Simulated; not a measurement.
# Thickness series of a TaN/SiC/MgB2 junction, part 4 of 6

Wanted: T(E), the conductance and its decay constant for TaN/SiC/MgB2. The lower electrode is TaN rock salt(111), the upper one MgB2 AlB2(0001); the barrier is SiC wurtzite(0001) (whole bilayers). In the first transport cell, after relaxation, the nearest pair of electrode and barrier is Ta–C at 2.13 Å, along the normal, at the lower face and Mg–Si at 2.95 Å, at a slant, at the upper one. All share a net of side 3.108 Å, which strains the lower electrode by -0.6 %, the upper one by +1.2 % and the barrier by +0.6 %, against typed lattice constants near PBE's. The first steps treat the bulk electrodes alone.

PBE DFT, plane waves, PAW files (the session's first sound run).

So far, transmission at the Fermi level (a spin, zone mean): step 5 (the open system: T(E)) 0.0316. Also channels of the lower lead: step 5 1.88.

### 6. Conductance on a fine mesh, atomic planes in the barrier 4, gap between the electrodes 7.63 Å

Level of this step: PBE DFT, plane waves, PAW files; ballistic transmission by layer matching between semi-infinite leads.

System of this step: TaN/SiC/MgB2. The cell holds 41 atoms: 8 Ta, 7 N, 2 C, 2 Si, 8 Mg and 14 B. Its edges and angles: a = 3.108 Å, b = 3.108 Å, c = 64.253 Å, α = 90.0°, β = 90.0°, γ = 120.0°. Regions: left electrode, 15 atoms (8 Ta and 7 N); barrier, 4 atoms (2 C and 2 Si); right electrode, 22 atoms (8 Mg and 14 B). Vacuum lies along c.

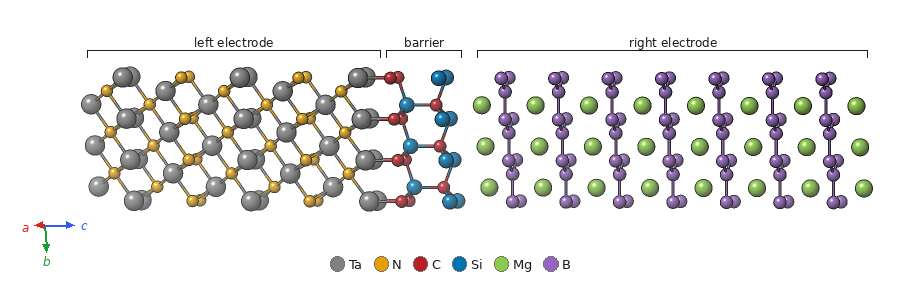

The cell of this step (tantalum grey, nitrogen orange, carbon red, silicon blue, magnesium green, boron purple). Bonds to atoms that aren't drawn are left out. 1×3×1 cells are drawn. Some periodic images of atoms are drawn too.

The conductance needs T(E) within ten thermal energies of the Fermi level, on steps under 1.5 kT, and a finer mesh (30×30), since the current can rest on few wavevectors.

Contents of input.yaml:

```yaml
crystal:
  lattice:
    - [3.108, 0.0, 0.0]
    - [-1.554, 2.691606955, 0.0]
    - [0.0, 0.0, 64.2532576859]
  atoms:
    - { symbol: Ta, position: [0.33333333, 0.66666667, 0.1089438925] }
    - { symbol: "N", position: [0.66666667, 0.33333333, 0.1289031537] }
    - { symbol: Ta, position: [0.0, 0.0, 0.1488624148] }
    - { symbol: "N", position: [0.33333333, 0.66666667, 0.168821676] }
    - { symbol: Ta, position: [0.66666667, 0.33333333, 0.1887809371] }
    - { symbol: "N", position: [0.0, 0.0, 0.2087401982] }
    - { symbol: Ta, position: [0.33333333, 0.66666667, 0.2286994594] }
    - { symbol: "N", position: [0.66666667, 0.33333333, 0.2486587205] }
    - { symbol: Ta, position: [0.0, 0.0, 0.2686179817] }
    - { symbol: "N", position: [0.33333333, 0.66666667, 0.2885772428] }
    - { symbol: Ta, position: [0.66666667, 0.33333333, 0.3085365039] }
    - { symbol: "N", position: [0.0, 0.0, 0.3284957651] }
    - { symbol: Ta, position: [0.33333333, 0.66666667, 0.3484550262] }
    - { symbol: "N", position: [0.66666667, 0.33333333, 0.3684142874] }
    - { symbol: Ta, position: [0.0, 0.0, 0.3893481584] }
    - { symbol: C, position: [0.0, 0.0, 0.4224798393] }
    - { symbol: Si, position: [0.33333333, 0.66666667, 0.4315954408] }
    - { symbol: C, position: [0.33333333, 0.66666667, 0.46160434] }
    - { symbol: Si, position: [0.0, 0.0, 0.4717760881] }
    - { symbol: Mg, position: [0.33333333, 0.66666667, 0.5081466135] }
    - { symbol: B, position: [0.66666667, 0.33333333, 0.5358476346] }
    - { symbol: B, position: [0.0, 0.0, 0.5358476346] }
    - { symbol: Mg, position: [0.33333333, 0.66666667, 0.5631713633] }
    - { symbol: B, position: [0.66666667, 0.33333333, 0.590495092] }
    - { symbol: B, position: [0.0, 0.0, 0.590495092] }
    - { symbol: Mg, position: [0.33333333, 0.66666667, 0.6178188207] }
    - { symbol: B, position: [0.66666667, 0.33333333, 0.6451425494] }
    - { symbol: B, position: [0.0, 0.0, 0.6451425494] }
    - { symbol: Mg, position: [0.33333333, 0.66666667, 0.672466278] }
    - { symbol: B, position: [0.66666667, 0.33333333, 0.6997900067] }
    - { symbol: B, position: [0.0, 0.0, 0.6997900067] }
    - { symbol: Mg, position: [0.33333333, 0.66666667, 0.7271137354] }
    - { symbol: B, position: [0.66666667, 0.33333333, 0.7544374641] }
    - { symbol: B, position: [0.0, 0.0, 0.7544374641] }
    - { symbol: Mg, position: [0.33333333, 0.66666667, 0.7817611928] }
    - { symbol: B, position: [0.66666667, 0.33333333, 0.8090849214] }
    - { symbol: B, position: [0.0, 0.0, 0.8090849214] }
    - { symbol: Mg, position: [0.33333333, 0.66666667, 0.8364086501] }
    - { symbol: B, position: [0.66666667, 0.33333333, 0.8637323788] }
    - { symbol: B, position: [0.0, 0.0, 0.8637323788] }
    - { symbol: Mg, position: [0.33333333, 0.66666667, 0.8910561075] }
kpoints:
  mp_grid: { grid: [12, 12, 1] }
scf:
  occupations: { method: fermi_dirac, width: 0.1 }
  max_iter: 150
hamiltonian:
  xc: pbe
output:
  transmission:
    kmesh: [30, 30]
    e_range: [-0.26, 0.27]
    de: 0.0375
    leads: [[6, 8], [29, 32]]
```

On the command line:

```sh
$ dft run input.yaml --threads 4 --pin off --max-ram 10240MiB --backend cpu --events-out ev --progress --plain --runs-dir out
```

Numbers of over 12 decimals in the logs are rounded to 6 here.

What it wrote:

```text
[...]
Crystal: 41 atoms, lattice volume = 537.512 Å³
Basis set: ecut = 420 eV, 10451 PW (Γ)
Bands: 180, of which v1, the nominal top of the filled ones, is band 139 counted from 1 (138 counted from 0)
Symmetry: 6 space group operations
[...]
k-points: 19 of 144 (time reversal used)
[...]
SCF iter   1: F=—  HF=-101507.358839 eV  |F-HF|=—  |Δ(HF+E_count)|=         —  Δρ=2.01e-2  dr2=1.20e3  ethr=1.77e-3  ⟨swp⟩=7.5  Hψ=16278  notcnv=0  defer=137
[...]
SCF iter   8: F=-101505.168258 eV  HF=-101505.168258 eV  |F-HF|=2.80e-8  |Δ(HF+E_count)|=   4.00e-9  Δρ=1.92e-6  dr2=5.81e-8  ethr=3.61e-11  ⟨swp⟩=14.6  Hψ=16714  notcnv=0
SCF 1 converged in 8 iterations: F = -101505.168258 eV  dr2 = 5.81e-8
[...]
transmission: 423 of 4186 steps passed
transmission: 841 of 4186 steps passed
[...]
transmission: 4186 of 4186 steps passed
SCF converged after 8 iterations
Free energy (F): -101505.168258 eV
[...]
Internal energy: -101504.728889 eV  (E = F + TS)
E sigma→0 (E₀):  -101504.948573 eV
Entropy (-TS):   -0.439369 eV (-10.716 meV/atom)
Fermi energy:    10.313593 eV
[...]
--- Band table (eV; the first three rows and the last of 19) ---
  k-point 0: bands = [... 135 lower, 10.6739, 10.6739, 10.7312, 10.7312, 10.8020, 10.8020, 10.8493, 10.8493, ... 37 higher]
  k-point 1: bands = [... 135 lower, 10.3620, 10.3934, 10.4018, 10.4492, 10.4593, 10.4658, 10.5178, 10.6038, ... 37 higher]
  k-point 2: bands = [... 135 lower, 9.8293, 9.8941, 9.9757, 10.0432, 10.0839, 10.0882, 10.1509, 10.3288, ... 37 higher]
  k-point 18: bands = [... 135 lower, 9.8722, 10.0579, 10.0669, 10.1067, 10.3849, 10.4796, 10.6695, 10.8393, ... 37 higher]
--- Transmission ---
  basis      : 73 plane waves across, 46 finite elements along
  points     : 91, standing for a mesh of 30 x 30
  filling    : by the input's occupations and mesh, since the crystals that have channels conduct as metals do. If one of these is a semiconductor, that mesh has misplaced its level
[...]
filled         : 20.9 meV under the level at which it is neutral
    channels       : 1.806667e0 a spin
    conductance    : 1.6780e15 S/m² at 300 K; may be off by some 0.0 % by where its bands' edges are placed, 3.5 % from the k-mesh, 0.0 % from the distance to neutral
    slowest decay  : 0.0295 /Å at (0.3333, 0.3333)
[...]
filled         : 16.7 meV under the level at which it is neutral
    channels       : 7.844444e-1 a spin
[...]
slowest decay  : 0.0787 /Å at (0.3000, 0.1667)
  junction   : crystal 0 to crystal 1, 17.13 to 42.91 Å
    transmission   : 9.792173e-2 a spin
    conductance    : 9.0319e13 S/m² at 300 K (7.9565e13 on every other point, 9.0983e13 on every other energy)
    error estimate : 0.7 % from the energy spacing and 0.1 % from band edges of the leads and from resonances (wavevectors taken as independent; lower de), 16.3 % from the k-mesh, 14.5 % from the steps of its leads' Hamiltonians or their offsets (lay more layers), 1.5 % from the distance to neutral
    resistance     : 1.0094e-2 Ω µm² beyond half of each lead's own
```

Wall time 2.8 min (4 threads of Arm Neoverse V2, shared host); peak memory 2.9 GiB.

This step gave:

| Property | Result |
| --- | --- |
| free energy | -101505.1683 eV |
| Fermi energy | 10.31 eV |
| transmission at the Fermi level (a spin, zone mean) | 0.09792 |
| channels of the lower lead | 1.807 |
| channels of the upper lead | 0.7844 |
| potential step in the lower lead | 12.2 meV |
| ballistic conductance of the lower lead | 1.68e15 S/m² |
| potential step in the upper lead | 16.3 meV |
| ballistic conductance of the upper lead | 7.35e14 S/m² |
| junction conductance | 9.03e13 S/m² |
| error estimates by source, in the log's order | 0.7, 0.1, 16.3, 14.5, 1.5 % |
| resistance-area product beyond the leads | 0.01009 Ω um² |

One spin. Table of transmission, zone mean by energy, zero at the Fermi level:

```tsv
energy (eV)	transmission, zone mean
-0.260	0.123
-0.223	0.120
-0.185	0.108
-0.147	0.0961
-0.110	0.0948
-0.072	0.0883
-0.035	0.0971
0.003	0.0979
0.040	0.0988
0.077	0.104
0.115	0.107
0.152	0.113
0.190	0.112
0.228	0.106
0.265	0.112
```

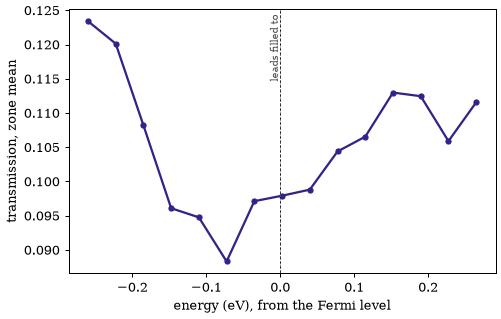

Transmission, zone mean, plotted against energy.

One spin. The open channels, zone mean by energy, zero at the Fermi level:

```tsv
energy (eV)	lower lead	upper lead
-0.260	1.82	0.831
-0.223	1.81	0.838
-0.185	1.82	0.824
-0.147	1.83	0.818
-0.110	1.83	0.764
-0.072	1.83	0.751
-0.035	1.81	0.804
0.003	1.81	0.784
0.040	1.81	0.804
0.077	1.81	0.784
0.115	1.87	0.784
0.152	1.84	0.744
0.190	1.82	0.738
0.228	1.82	0.724
0.265	1.84	0.738
```

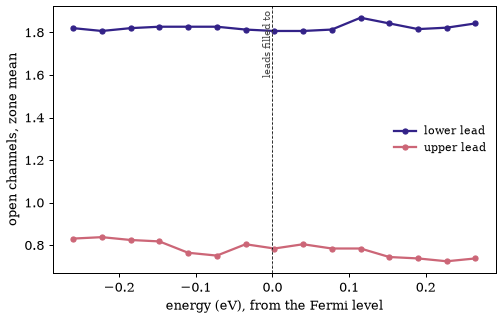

Open channels, zone mean against energy.

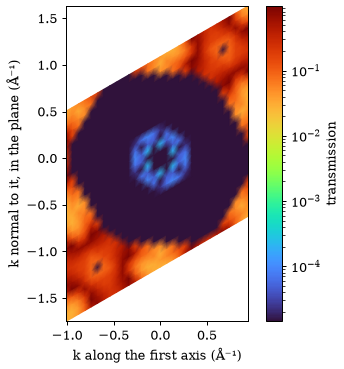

Transmission over k1 and k2. At 0.0025 eV from the Fermi level; zeros and values more than six decades under the largest are shown at that floor.

G = 9.0e13 S/m² (1/G = 0.0111 Ω µm²). The largest error estimate is 16 %, from the mesh across the current. In the worse lead the potential repeats within 16 meV, which the program lets pass, though it still puts 14 % of error on the junction's conductance through them. By hand, Landauer's formula with T at one energy: G = (e²/h) ΣT / A = 3.874e-5 S × 0.196 / 8.366 Å² = 9.1e13 S/m², with T summed over both spins. The printed value averages T over the Fermi window and is 1.00 times this.

### 7. Conductance, 45 atoms

System of this step: TaN/SiC/MgB2. The cell holds 45 atoms: 8 Ta, 7 N, 4 C, 4 Si, 8 Mg and 14 B. Its edges and angles: a = 3.108 Å, b = 3.108 Å, c = 69.318 Å, α = 90.0°, β = 90.0°, γ = 120.0°. Regions: left electrode, 15 atoms (8 Ta and 7 N); barrier, 8 atoms (4 C and 4 Si); right electrode, 22 atoms (8 Mg and 14 B). Vacuum lies along c.

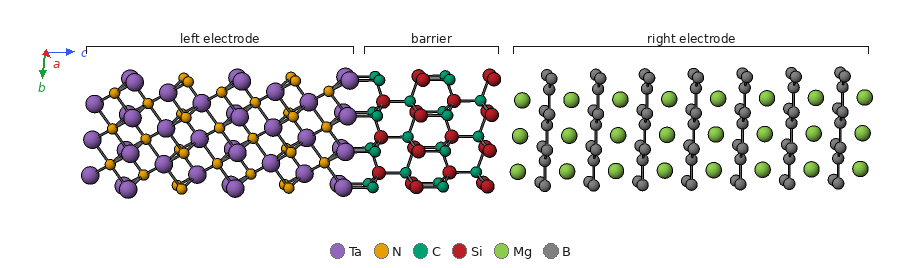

The cell of this step (tantalum purple, nitrogen orange, carbon teal, silicon red, magnesium green, boron grey). Bonds to atoms that aren't drawn are left out. 1×3×1 cells are drawn. Some periodic images of atoms are drawn too.

Barrier layers are added or taken out in the middle, and the relaxed faces stay.

Contents of input.yaml:

```yaml
crystal:
  lattice:
    - [3.108, 0.0, 0.0]
    - [-1.554, 2.691606955, 0.0]
    - [0.0, 0.0, 69.3181593303]
  atoms:
    - { symbol: Ta, position: [0.33333333, 0.66666667, 0.1009836393] }
    - { symbol: "N", position: [0.66666667, 0.33333333, 0.119484528] }
    - { symbol: Ta, position: [0.0, 0.0, 0.1379854167] }
    - { symbol: "N", position: [0.33333333, 0.66666667, 0.1564863054] }
    - { symbol: Ta, position: [0.66666667, 0.33333333, 0.174987194] }
    - { symbol: "N", position: [0.0, 0.0, 0.1934880827] }
    - { symbol: Ta, position: [0.33333333, 0.66666667, 0.2119889714] }
    - { symbol: "N", position: [0.66666667, 0.33333333, 0.2304898601] }
    - { symbol: Ta, position: [0.0, 0.0, 0.2489907488] }
    - { symbol: "N", position: [0.33333333, 0.66666667, 0.2674916374] }
    - { symbol: Ta, position: [0.66666667, 0.33333333, 0.2859925261] }
    - { symbol: "N", position: [0.0, 0.0, 0.3044934148] }
    - { symbol: Ta, position: [0.33333333, 0.66666667, 0.3229943035] }
    - { symbol: "N", position: [0.66666667, 0.33333333, 0.3414951922] }
    - { symbol: Ta, position: [0.0, 0.0, 0.3608994785] }
    - { symbol: C, position: [0.0, 0.0, 0.3916103117] }
    - { symbol: Si, position: [0.33333333, 0.66666667, 0.4000598594] }
    - { symbol: C, position: [0.33333333, 0.66666667, 0.4278760846] }
    - { symbol: Si, position: [0.0, 0.0, 0.4367461506] }
    - { symbol: C, position: [0.0, 0.0, 0.4643771517] }
    - { symbol: Si, position: [0.33333333, 0.66666667, 0.4733096063] }
    - { symbol: C, position: [0.33333333, 0.66666667, 0.5009435419] }
    - { symbol: Si, position: [0.0, 0.0, 0.5103720662] }
    - { symbol: Mg, position: [0.33333333, 0.66666667, 0.5440850898] }
    - { symbol: B, position: [0.66666667, 0.33333333, 0.5697620678] }
    - { symbol: B, position: [0.0, 0.0, 0.5697620678] }
    - { symbol: Mg, position: [0.33333333, 0.66666667, 0.5950893211] }
    - { symbol: B, position: [0.66666667, 0.33333333, 0.6204165744] }
    - { symbol: B, position: [0.0, 0.0, 0.6204165744] }
    - { symbol: Mg, position: [0.33333333, 0.66666667, 0.6457438277] }
    - { symbol: B, position: [0.66666667, 0.33333333, 0.671071081] }
    - { symbol: B, position: [0.0, 0.0, 0.671071081] }
    - { symbol: Mg, position: [0.33333333, 0.66666667, 0.6963983343] }
    - { symbol: B, position: [0.66666667, 0.33333333, 0.7217255876] }
    - { symbol: B, position: [0.0, 0.0, 0.7217255876] }
    - { symbol: Mg, position: [0.33333333, 0.66666667, 0.7470528409] }
    - { symbol: B, position: [0.66666667, 0.33333333, 0.7723800942] }
    - { symbol: B, position: [0.0, 0.0, 0.7723800942] }
    - { symbol: Mg, position: [0.33333333, 0.66666667, 0.7977073475] }
    - { symbol: B, position: [0.66666667, 0.33333333, 0.8230346008] }
    - { symbol: B, position: [0.0, 0.0, 0.8230346008] }
    - { symbol: Mg, position: [0.33333333, 0.66666667, 0.8483618541] }
    - { symbol: B, position: [0.66666667, 0.33333333, 0.8736891074] }
    - { symbol: B, position: [0.0, 0.0, 0.8736891074] }
    - { symbol: Mg, position: [0.33333333, 0.66666667, 0.8990163607] }
kpoints:
  mp_grid: { grid: [12, 12, 1] }
scf:
  occupations: { method: fermi_dirac, width: 0.1 }
  max_iter: 150
hamiltonian:
  xc: pbe
output:
  transmission:
    kmesh: [30, 30]
    e_range: [-0.26, 0.27]
    de: 0.0375
    leads: [[6, 8], [33, 36]]
```

What it wrote:

```text
[...]
Crystal: 45 atoms, lattice volume = 579.882 Å³
Basis set: ecut = 420 eV, 11247 PW (Γ)
Bands: 192, of which v1, the nominal top of the filled ones, is band 147 counted from 1 (146 counted from 0)
Symmetry: 6 space group operations
[...]
k-points: 19 of 144 (time reversal used)
[...]
SCF iter   1: F=—  HF=-103281.616958 eV  |F-HF|=—  |Δ(HF+E_count)|=         —  Δρ=1.92e-2  dr2=1.34e3  ethr=1.77e-3  ⟨swp⟩=7.4  Hψ=17364  notcnv=0  defer=185
[...]
SCF iter  10: F=-103279.384208 eV  HF=-103279.384208 eV  |F-HF|=5.30e-9  |Δ(HF+E_count)|=   1.18e-8  Δρ=6.18e-7  dr2=7.78e-9  ethr=3.41e-11  ⟨swp⟩=16.6  Hψ=14294  notcnv=0
SCF 1 converged in 10 iterations: F = -103279.384208 eV  dr2 = 7.78e-9
[...]
transmission: 477 of 4732 steps passed
transmission: 947 of 4732 steps passed
[...]
transmission: 4732 of 4732 steps passed
SCF converged after 10 iterations
Free energy (F): -103279.384208 eV
[...]
Internal energy: -103278.935977 eV  (E = F + TS)
E sigma→0 (E₀):  -103279.160092 eV
Entropy (-TS):   -0.448230 eV (-9.961 meV/atom)
Fermi energy:    10.259006 eV
[...]
--- Band table (eV; the first three rows and the last of 19) ---
  k-point 0: bands = [... 143 lower, 10.6194, 10.6194, 10.6801, 10.6801, 10.7526, 10.7526, 10.7955, 10.7955, ... 41 higher]
  k-point 1: bands = [... 143 lower, 10.3070, 10.3388, 10.3495, 10.3980, 10.4040, 10.4124, 10.4685, 10.5526, ... 41 higher]
  k-point 2: bands = [... 143 lower, 9.7781, 9.8450, 9.9245, 9.9909, 10.0295, 10.0329, 10.0972, 10.2757, ... 41 higher]
  k-point 18: bands = [... 143 lower, 9.8245, 10.0121, 10.0168, 10.0498, 10.3448, 10.4212, 10.6239, 10.7908, ... 41 higher]
--- Transmission ---
  basis      : 73 plane waves across, 52 finite elements along
  points     : 91, standing for a mesh of 30 x 30
[...]
filled         : 19.5 meV under the level at which it is neutral
    channels       : 1.806667e0 a spin
[...]
slowest decay  : 0.0298 /Å at (0.3333, 0.3333)
[...]
filled         : 14.6 meV under the level at which it is neutral
    channels       : 7.844444e-1 a spin
[...]
slowest decay  : 0.0793 /Å at (0.3000, 0.1667)
  junction   : crystal 0 to crystal 1, 17.13 to 47.97 Å
    transmission   : 3.441997e-2 a spin
[...]
resistance     : 3.2126e-2 Ω µm² beyond half of each lead's own
```

Elapsed: 3.3 min, on 4 threads; peak memory 3.3 GiB.

This step gave:

```
free energy                                         : -103279.3842 eV
Fermi energy                                        : 10.26 eV
transmission at the Fermi level (a spin, zone mean) : 0.03442
potential step in the lower lead                    : 13.1 meV
potential step in the upper lead                    : 18.2 meV
ballistic conductance of the upper lead             : 7.36e14 S/m²
junction conductance                                : 3.02e13 S/m²
error estimates by source, in the log's order       : 3.7, 0.1, 37.3, 30.6, 0.3 %
resistance-area product beyond the leads            : 0.03213 Ω um²
```

One spin. Transmission, zone mean against energy, zero at the Fermi level:

```tsv
energy (eV)	transmission, zone mean
-0.260	0.0411
-0.223	0.0427
-0.185	0.0402
-0.147	0.0286
-0.110	0.0308
-0.072	0.0258
-0.035	0.0331
0.003	0.0344
0.040	0.0331
0.077	0.0293
0.115	0.0353
0.152	0.0299
0.190	0.0394
0.228	0.0434
0.265	0.0371
```

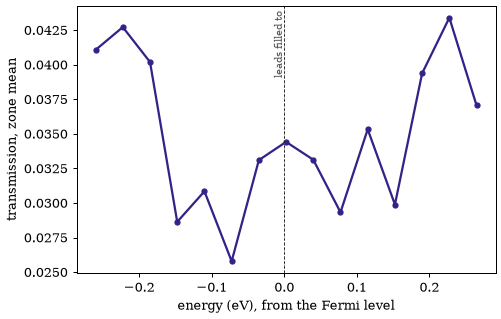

Transmission, zone mean, plotted against energy.

One spin. Open channels, zone mean against energy, zero at the Fermi level:

```tsv
energy (eV)	lower lead	upper lead
-0.260	1.82	0.831
-0.223	1.81	0.831
-0.185	1.82	0.824
-0.147	1.82	0.818
-0.110	1.83	0.764
-0.072	1.83	0.764
-0.035	1.8	0.804
0.003	1.81	0.784
0.040	1.81	0.804
0.077	1.81	0.784
0.115	1.87	0.784
0.152	1.84	0.744
0.190	1.83	0.738
0.228	1.82	0.724
0.265	1.84	0.738
```

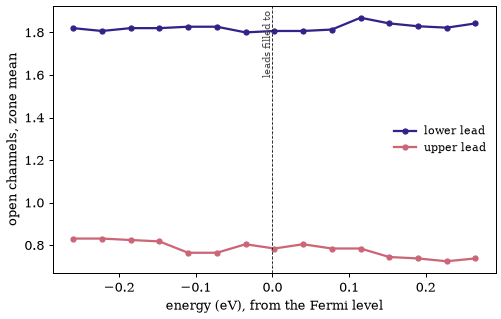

Open channels, zone mean, plotted against energy.

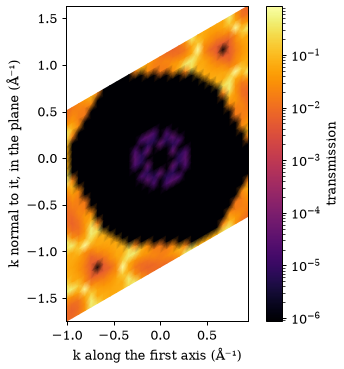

Transmission over k1 and k2. At 0.0025 eV from the Fermi level; zeros and values more than six decades under the largest are shown at that floor.

G = 3.0e13 S/m² (1/G = 0.0331 Ω µm²), 0.33 times the step before of this kind. The largest error estimate is 37 %, from the mesh across the current. In the worse lead the potential repeats within 18 meV, which the program lets pass, though it still puts 31 % of error on the junction's conductance through them.

[end of part 4 of 6]

[Logs are printed without paths, hosts, clocks, repeated set-up lines and the standing remarks that a program may print on its own settings, such as how far it seeks lower states.]

[Hosts, paths, dates, database ids (printed as entryN), source tags and the programs' standing remarks are cut or masked in the printed files.]
